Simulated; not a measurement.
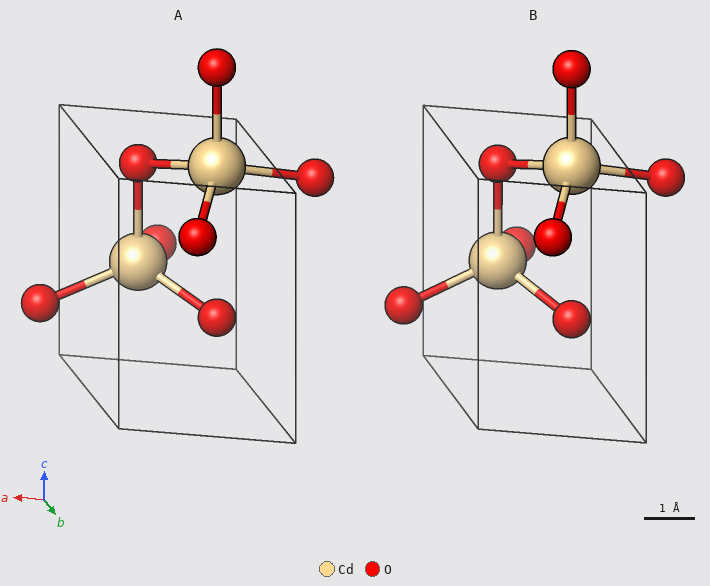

Two geometries of a crystal of CdO (built on the wurtzite type) at its r2SCAN-relaxed geometry: one is the relaxed structure, the other was perturbed away from it. Style: ball-and-stick. Shown: the cell of the calculation, from a free direction.

These are results of an electronic-structure code, DFT, r2SCAN, plane waves, PAW, not measurements. (plane-wave cutoff 500 eV; k-point mesh 12 × 12 × 4; occupations fermi dirac; smearing width 0.02 eV; no spin polarisation)

**Which one is perturbed?**

Structure B is the perturbed one. The cell is strained by −5.0 % along a and none across it (volume −5.0 %). The atoms were relaxed with r2SCAN under that strain, and this is a single point on that geometry. Some distances before and after: Cd–O 2.190 → 2.145 to 2.157 Å, Cd–O 2.220 → 2.178 Å. The space group (tolerance 0.01 Å) goes from P6_3mc (No. 186) to Cmc2_1 (No. 36). The energy rises by 18.3 meV per atom. The pressure goes from 0.0 to 6.3 GPa. The principal stresses (compression positive) are 7.3 GPa along a, 6.4 GPa along [1 2 0], 5.3 GPa along c. The forces stay under 0.01 eV/Å.

Timing: of two timed runs behind this (r2SCAN single point; inputs of 4 atoms), the shorter took 13 s of wall time and the longer 27 s, on 4 threads of Arm Neoverse N1. Launch command: `dft run input.yaml --threads 4 --pin off --max-ram 4608MiB --backend cpu --events-out ev --progress --plain --runs-dir out`. The hosts were shared, and the program was a development build.
